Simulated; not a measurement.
# Geometry relaxation of AlAs (part 1 of 2)

- system: AlAs (P6₃/mmc, 4 atoms in the cell)
- method: DFT, PBE, PAW with the program's default frozen-core files, scalar-relativistic, no spin polarisation

The structure was built on a prototype by a generator; it need not be a known phase. Its volume is 0.62 times that of the source entry. It belongs to a series of runs on one base structure; here: NiAs relaxed under pressure, PAW files. Figures and captions count atoms from 1; the log counts them from 0 in places.

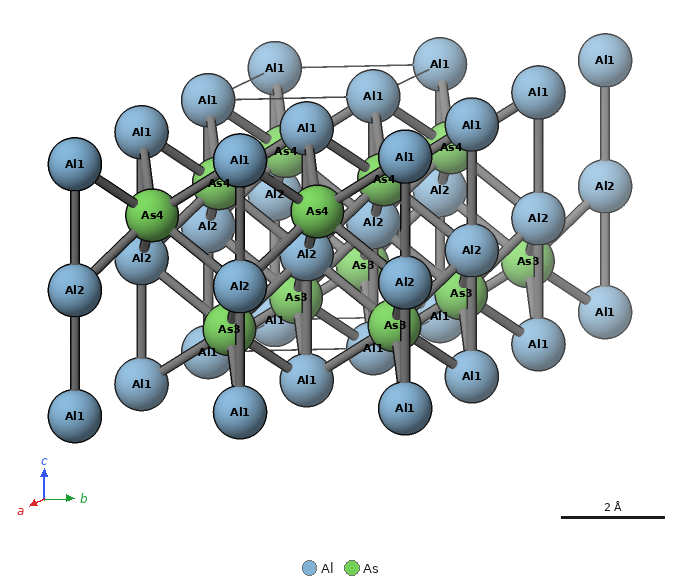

Figure 1. The starting structure (ball-and-stick view of the cell of the calculation, repeated 3 × 2 × 1, seen slightly off an axis; atoms are numbered from 1 in the order of the input).

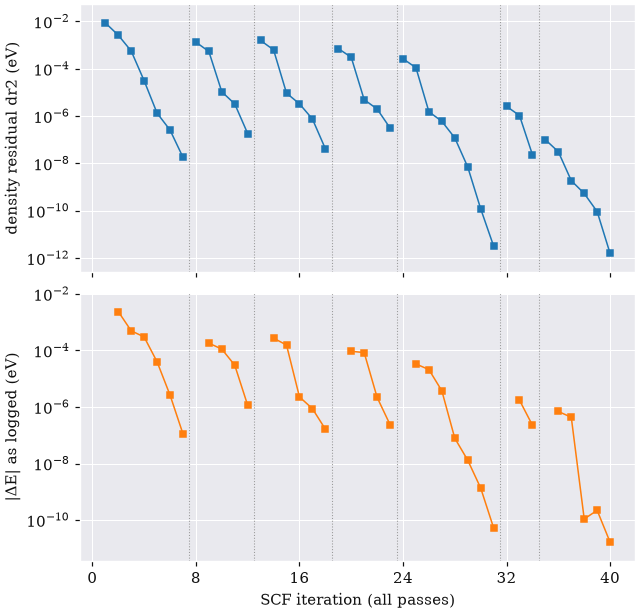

Figure 2. Convergence of the self-consistent field: density residual dr2 and size of the energy change against the SCF iteration. The dotted lines part the SCF passes of the relaxation: geometry steps, rejected trials and re-solves on a re-selected basis. The 7 passes take 3 to 8 iterations each, 40 in all.

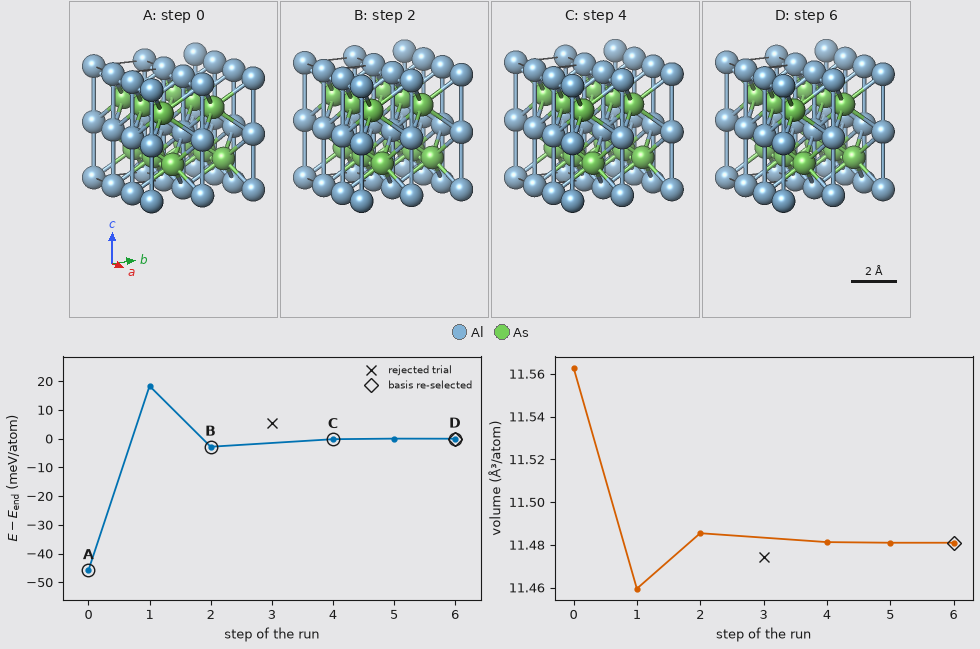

Figure 3. Frames of the relaxation (ball-and-stick view of the cell of the calculation, repeated 3 × 2 × 1, seen slightly off an axis) above the curves, on which the letters mark them (the first geometry is step 0 here and step 1 in the log).

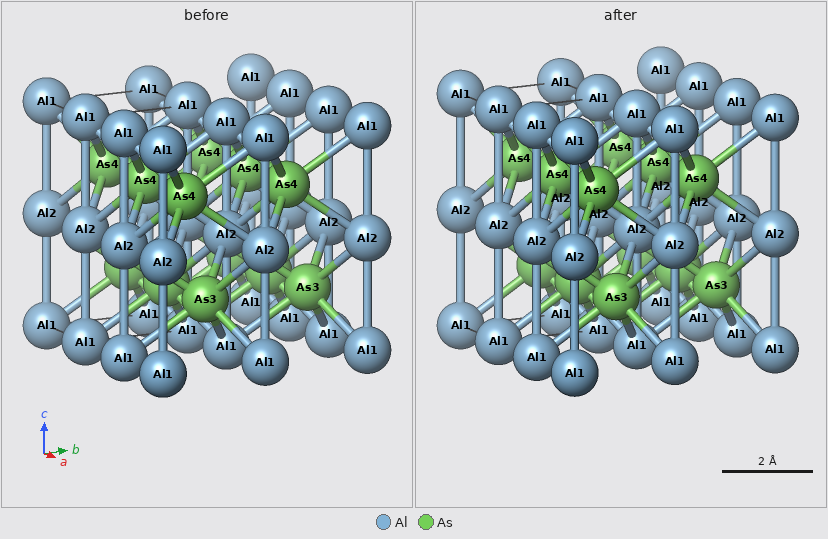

Figure 4. Before (left) and after (right) the relaxation, at one scale (ball-and-stick view of the cell of the calculation, repeated 3 × 2 × 1, seen slightly off an axis). No atom moves by more than 0.005 Å relative to the cell. The volume changes by −0.7 %, with a = b 3.254 → 3.189 Å (−2.0 %), c 5.044 → 5.214 Å (+3.4 %). Among the contacts that change: Al1–Al2 2.522 → 2.607 Å, Al1–As3 2.263 → 2.256 Å. Among the angles that change: Al1–As3–Al2 67.7° → 70.6°, Al1–As3–Al1 92.0° → 90.0°. The space group stays P6_3/mmc (No. 194). After 5 geometry steps the energy has risen by 45.8 meV per atom. All forces vanish by symmetry, so only the cell relaxes. Pressure: 107.20 GPa at the start and 110.00 GPa at the end. The line search rejected the trial step at point 3 (counted from 0) and went back. A last SCF at the same geometry on a re-selected plane-wave basis shifts the energy by next to nothing (0.0 meV per atom). (Atoms are counted from 1 in the order of the input.)

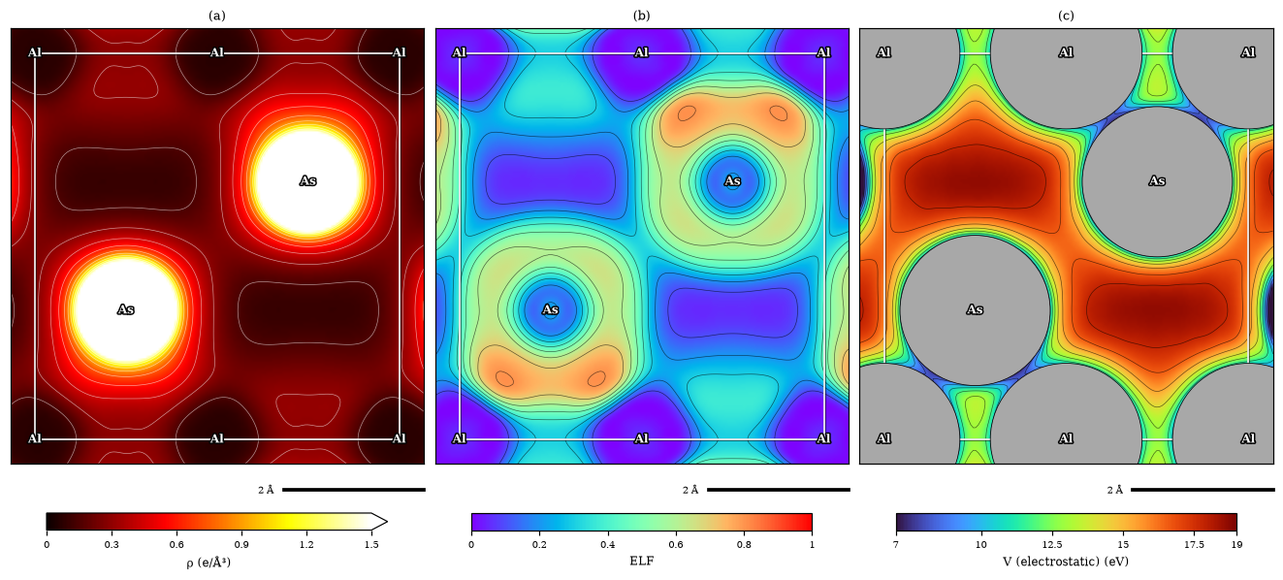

Figure 5. (a) valence electron density; (b) electron localisation function; (c) electrostatic potential energy of an electron on the (110) plane of the conventional cell. Grey discs, where drawn, cover atomic cores. The section cuts through Al and As sites. Al–As (2.26 Å): the density is about 0.59 e/Å³ at the midpoint; the ELF peaks at about 0.80 between the atoms, which marks a covalent bond. Away from the nuclei the density in this plane falls to 0.1 e/Å³ at its lowest. Outside the cores the potential energy rises away from the atoms and is highest about 1.8 Å from the nearest atoms; outside the discs it spans about 11 eV, and its zero is arbitrary. Core electrons are frozen (PAW), so the fields are smoothed inside the atomic spheres.

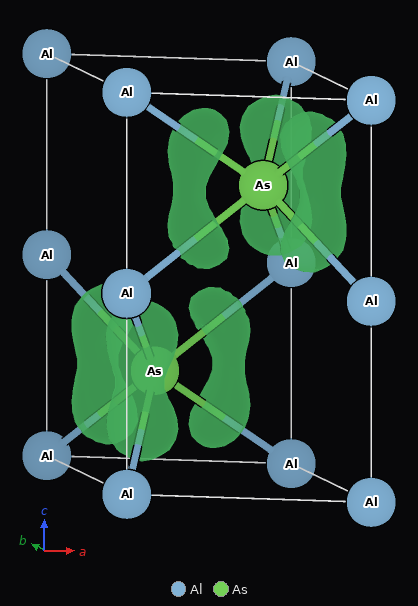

Figure 6. Isosurface of the electron localisation function at 0.7 (green), seen slightly off an axis. Only the valence region is drawn (cores and ρ < 0.01 e/Å³ removed). Sticks mark near contacts. The outline is the cell set on symmetry axes. Profiles from the grid: Al–As (2.26 Å): the ELF peaks at about 0.80 between the atoms (a shared electron pair).

The input and output of the run follow.

The input
```yaml
crystal:
  lattice:
    - [3.2540355521, 0.0, 0.0]
    - [-1.6270177761, 2.818077453, 0.0]
    - [0.0, 0.0, 5.0437551058]
  atoms:
    - { symbol: Al, position: [0.0, 0.0, 0.0] }
    - { symbol: Al, position: [0.0, 0.0, 0.5] }
    - { symbol: As, position: [0.3333333333, 0.6666666667, 0.25] }
    - { symbol: As, position: [0.6666666667, 0.3333333333, 0.75] }
kpoints:
  mp_grid: { grid: [12, 12, 7] }
scf:
  occupations: { method: fermi_dirac, width: 0.05 }
hamiltonian:
  xc: pbe
  pseudopotentials: { kind: paw }
output:
  forces: true
  stress: true
  eigenvalues: true
  write_density: true
  write_potential: true
  elf: true
  volumetric_format: npy
relax:
  f_tol: 0.005
  max_steps: 40
  cell: { p_target: 110.0, stress_tol: 0.055 }
```

Launched with:
```bash
dft run input.yaml --threads 1 --pin off --max-ram 3584MiB --backend cpu --events-out ev --progress --plain --runs-dir out
```

Log
```
Engine: dft, aarch64-unknown-linux-gnu
Pseudopotentials: kind: paw
Pseudopotential: Al, paw, valence charge 3, recommended cutoff 420 eV (normal), Al.paw
Pseudopotential: As, paw, valence charge 15, recommended cutoff 420 eV (normal), As.paw
Functional definition: PBE
  parameter kappa = 0.804
  parameter beta = 0.06672455060314922
  exchange = pbe_x(kappa = kappa, mu = beta*pi^2/3)
  correlation = pbe_c(beta = beta)
Crystal: 4 atoms, lattice volume = 46.252 Å³
Basis set: ecut = 420 eV, 905 PW (Γ), exchange–correlation on 48×48×72 points (8 copies of the dense FFT grid, shifted against one another)
Bands: 22, of which v1, the nominal top of the filled ones, is band 18 counted from 1 (17 counted from 0)
Symmetry: 24 space group operations
Space group: P63/mmc (ITA 194), of the structure as read, at distance tolerance 3.6e-5 Å
k-points: 76 of 1008
Non-local potential: Al, projectors of the file, l = 0: 2, l = 1: 2, l = 2: 1
Non-local potential: As, projectors of the file, l = 0: 2, l = 1: 2, l = 2: 3, l = 3: 1
PAW form: soft (Blöchl's): semilocal exchange-correlation on the pseudo side does not see the compensation charge
PAW one-centre angular grid: Al, 110 points (default); XC on 64 Gauss nodes
PAW one-centre angular grid: As, 590 points (default); XC on 64 Gauss nodes
Initial density: superposition of atomic densities (neutral atoms: chi_scale 0, normalization atom), corrected by the library's trained network
Initial wavefunctions: pseudopotential atomic-orbital guess
Functional: x = pbe(κ = 0.804, μ = 0.2195149727645171), c = pbe(β = 0.06672455060314922)
SCF iter   1: F=—  HF=-10782.012788 eV  |F-HF|=—  |Δ(HF+E_count)|=         —  Δρ=4.15e-3  dr2=8.77e-3  ethr=1.77e-3  ⟨swp⟩=6.7  Hψ=8363  notcnv=0
preconditioner: auto → Kerker (q_TF=auto, 2.617 Å⁻¹)  [metal: Δε(μ)=0.073 eV  Ē_g=11.030 eV  σ=0.050 eV  W_gap=0.31  n_scr=22 (ndim 8)  ℏωp=21.8 eV  f_vac=0.000  D(μ)=0.53/eV (n_scr^D=2)]
SCF iter   2: F=—  HF=-10782.010397 eV  |F-HF|=—  |Δ(HF+E_count)|=   2.39e-3  Δρ=2.39e-3  dr2=2.64e-3  ethr=2.44e-5  ⟨swp⟩=2.3  Hψ=3577  notcnv=0  defer=2
SCF iter   3: F=—  HF=-10782.009900 eV  |F-HF|=—  |Δ(HF+E_count)|=   4.97e-4  Δρ=9.81e-4  dr2=5.66e-4  ethr=7.34e-6  ⟨swp⟩=2.0  Hψ=2430  notcnv=0  defer=2
SCF iter   4: F=—  HF=-10782.009599 eV  |F-HF|=—  |Δ(HF+E_count)|=   3.01e-4  Δρ=3.15e-4  dr2=3.14e-5  ethr=1.57e-6  ⟨swp⟩=2.0  Hψ=3005  notcnv=0  defer=2
SCF iter   5: F=—  HF=-10782.009638 eV  |F-HF|=—  |Δ(HF+E_count)|=   3.97e-5  Δρ=5.60e-5  dr2=1.34e-6  ethr=8.72e-8  ⟨swp⟩=2.0  Hψ=3040  notcnv=0  defer=2
SCF iter   6: F=—  HF=-10782.009636 eV  |F-HF|=—  |Δ(HF+E_count)|=   2.65e-6  Δρ=2.27e-5  dr2=2.59e-7  ethr=3.72e-9  ⟨swp⟩=2.0  Hψ=3034  notcnv=0  defer=2
SCF iter   7: F=-10782.009636 eV  HF=-10782.009636 eV  |F-HF|=3.77e-8  |Δ(HF+E_count)|=   1.12e-7  Δρ=7.38e-6  dr2=1.83e-8  ethr=2.78e-10  ⟨swp⟩=7.8  Hψ=10805  notcnv=0
SCF 1 converged in 7 iterations: F = -10782.009636 eV  dr2 = 1.83e-8
  greatest PAW one-centre occupation: 0.999 electrons in one spin orbital (limit 2), on the As atom at site 3 (counted from 0), in its partial waves of l = 2
relax step   1: F+E_penalty+E_count = -10782.00963570 eV  Δ(F+E_penalty+E_count) = +0.000e0 eV  max|allowed force component| = 2.197e-17 eV/Å  Δτ_max = 0.0000 Å  P = +107.198 GPa  Ω = 46.252 Å³  (7 SCF iters, dr2 threshold 1.00e-7 eV, accepted)
Crystal: 4 atoms, lattice volume = 45.838 Å³
Basis set: ecut = 420 eV, 929 PW (Γ), exchange–correlation on 48×48×72 points (8 copies of the dense FFT grid, shifted against one another)
Initial density: handed on by an earlier stage of this run
Initial wavefunctions: those handed on with the density
iter 1 solved again at ethr=3.85e-6 eV; its pass at ethr=3.10e-3 eV (dr2=1.39e-3 eV) is discarded
SCF iter   1: F=—  HF=-10781.753312 eV  |F-HF|=—  |Δ(HF+E_count)|=         —  Δρ=1.95e-3  dr2=1.34e-3  ethr=3.85e-6  ⟨swp⟩=1.9  Hψ=9478  notcnv=0
preconditioner: auto → Kerker (q_TF=auto, 2.621 Å⁻¹)  [metal: Δε(μ)=0.026 eV  Ē_g=11.064 eV  σ=0.050 eV  W_gap=0.13  n_scr=22 (ndim 8)  ℏωp=21.9 eV  f_vac=0.000  D(μ)=0.55/eV (n_scr^D=2)]
SCF iter   2: F=—  HF=-10781.753130 eV  |F-HF|=—  |Δ(HF+E_count)|=   1.82e-4  Δρ=1.20e-3  dr2=5.39e-4  ethr=3.73e-6  ⟨swp⟩=1.0  Hψ=1672  notcnv=0
SCF iter   3: F=—  HF=-10781.753019 eV  |F-HF|=—  |Δ(HF+E_count)|=   1.12e-4  Δρ=1.46e-4  dr2=1.07e-5  ethr=1.50e-6  ⟨swp⟩=2.0  Hψ=2222  notcnv=0
SCF iter   4: F=—  HF=-10781.753049 eV  |F-HF|=—  |Δ(HF+E_count)|=   3.02e-5  Δρ=9.03e-5  dr2=3.28e-6  ethr=2.96e-8  ⟨swp⟩=2.0  Hψ=3040  notcnv=0
SCF iter   5: F=-10781.753048 eV  HF=-10781.753048 eV  |F-HF|=1.11e-7  |Δ(HF+E_count)|=   1.15e-6  Δρ=1.82e-5  dr2=1.84e-7  ethr=1.11e-9  ⟨swp⟩=6.1  Hψ=11116  notcnv=0
SCF 2 converged in 5 iterations: F = -10781.753048 eV  dr2 = 1.84e-7
relax step   2: F+E_penalty+E_count = -10781.75304770 eV  Δ(F+E_penalty+E_count) = +2.566e-1 eV  max|allowed force component| = 6.939e-18 eV/Å  Δτ_max = 0.0000 Å  P = +111.058 GPa  Ω = 45.838 Å³  energy of the carried Pulay correction = +2.019e-4 eV  (5 SCF iters, dr2 threshold 4.00e-7 eV, accepted)
Crystal: 4 atoms, lattice volume = 45.942 Å³
Basis set: ecut = 420 eV, 917 PW (Γ), exchange–correlation on 48×48×72 points (8 copies of the dense FFT grid, shifted against one another)
iter 1 solved again at ethr=4.46e-6 eV; its pass at ethr=3.10e-3 eV (dr2=1.60e-3 eV) is discarded
SCF iter   1: F=—  HF=-10781.838111 eV  |F-HF|=—  |Δ(HF+E_count)|=         —  Δρ=2.05e-3  dr2=1.57e-3  ethr=4.46e-6  ⟨swp⟩=1.9  Hψ=9694  notcnv=0
preconditioner: auto → Kerker (q_TF=auto, 2.620 Å⁻¹)  [metal: Δε(μ)=0.095 eV  Ē_g=11.036 eV  σ=0.050 eV  W_gap=0.42  n_scr=22 (ndim 8)  ℏωp=21.9 eV  f_vac=0.000  D(μ)=0.34/eV (n_scr^D=0)]
SCF iter   2: F=—  HF=-10781.837837 eV  |F-HF|=—  |Δ(HF+E_count)|=   2.73e-4  Δρ=1.27e-3  dr2=6.32e-4  ethr=4.36e-6  ⟨swp⟩=1.0  Hψ=1672  notcnv=0
SCF iter   3: F=—  HF=-10781.837681 eV  |F-HF|=—  |Δ(HF+E_count)|=   1.56e-4  Δρ=1.42e-4  dr2=9.38e-6  ethr=1.76e-6  ⟨swp⟩=2.0  Hψ=2256  notcnv=0
SCF iter   4: F=—  HF=-10781.837684 eV  |F-HF|=—  |Δ(HF+E_count)|=   2.28e-6  Δρ=7.94e-5  dr2=3.31e-6  ethr=2.61e-8  ⟨swp⟩=2.0  Hψ=3036  notcnv=0
SCF iter   5: F=—  HF=-10781.837683 eV  |F-HF|=—  |Δ(HF+E_count)|=   8.74e-7  Δρ=3.59e-5  dr2=7.59e-7  ethr=9.18e-9  ⟨swp⟩=2.2  Hψ=3059  notcnv=0
SCF iter   6: F=-10781.837682 eV  HF=-10781.837682 eV  |F-HF|=2.66e-8  |Δ(HF+E_count)|=   1.65e-7  Δρ=8.33e-6  dr2=4.21e-8  ethr=1.11e-9  ⟨swp⟩=8.9  Hψ=12485  notcnv=0
SCF 3 converged in 6 iterations: F = -10781.837682 eV  dr2 = 4.21e-8
relax step   3: F+E_penalty+E_count = -10781.83768246 eV  Δ(F+E_penalty+E_count) = -8.463e-2 eV  max|allowed force component| = 2.082e-17 eV/Å  Δτ_max = 0.0000 Å  P = +109.903 GPa  Ω = 45.942 Å³  energy of the carried Pulay correction = +1.817e-4 eV  (6 SCF iters, dr2 threshold 4.00e-7 eV, accepted)
Crystal: 4 atoms, lattice volume = 45.897 Å³
Basis set: ecut = 420 eV, 893 PW (Γ), exchange–correlation on 48×48×72 points (8 copies of the dense FFT grid, shifted against one another)
iter 1 solved again at ethr=2.04e-6 eV; its pass at ethr=3.10e-3 eV (dr2=7.36e-4 eV) is discarded
```

Run time: the run behind this (4 atoms in its input) needed 29 s (wall time) on one thread of Arm Neoverse V2, with a peak memory of 0.36 GiB. The host was shared, so the time is rough. The program was a development build.
